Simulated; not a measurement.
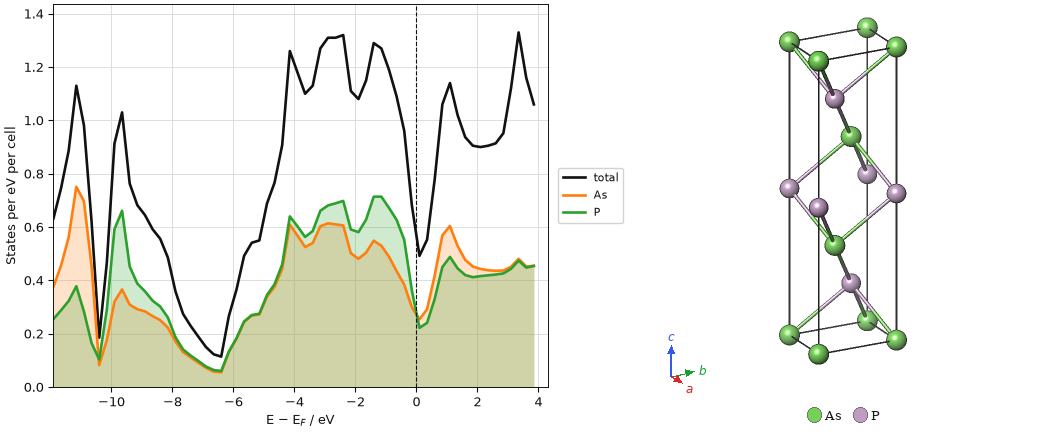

Write a caption that states what the plot shows.

Density of states of AsP, space group R-3m (No. 166), 2 atoms in the cell, a structure borrowed from another compound, beside the structure. DFT with PBE, PAW plane waves, no spin polarisation, 11×11×11 k mesh, 420 eV cutoff, Fermi-Dirac smearing of 0.1 eV. Energies are counted from the Fermi level. The partial curves are projected on Löwdin-orthogonalised atomic shells.

It is a metal. The density of states at the Fermi level is about 0.59 per eV and cell (mean within 0.25 eV), or 0.29 per atom. By projected weight, the states within 0.3 eV of the Fermi level are P (50 %) and As (50 %).

The structure was built from a prototype or by substitution, so it need not be a known phase. The cell is at −8 GPa in this functional.

The run behind this (2 atoms in its input) took 19 s of wall time on one thread (processor not recorded). The program was a development build.
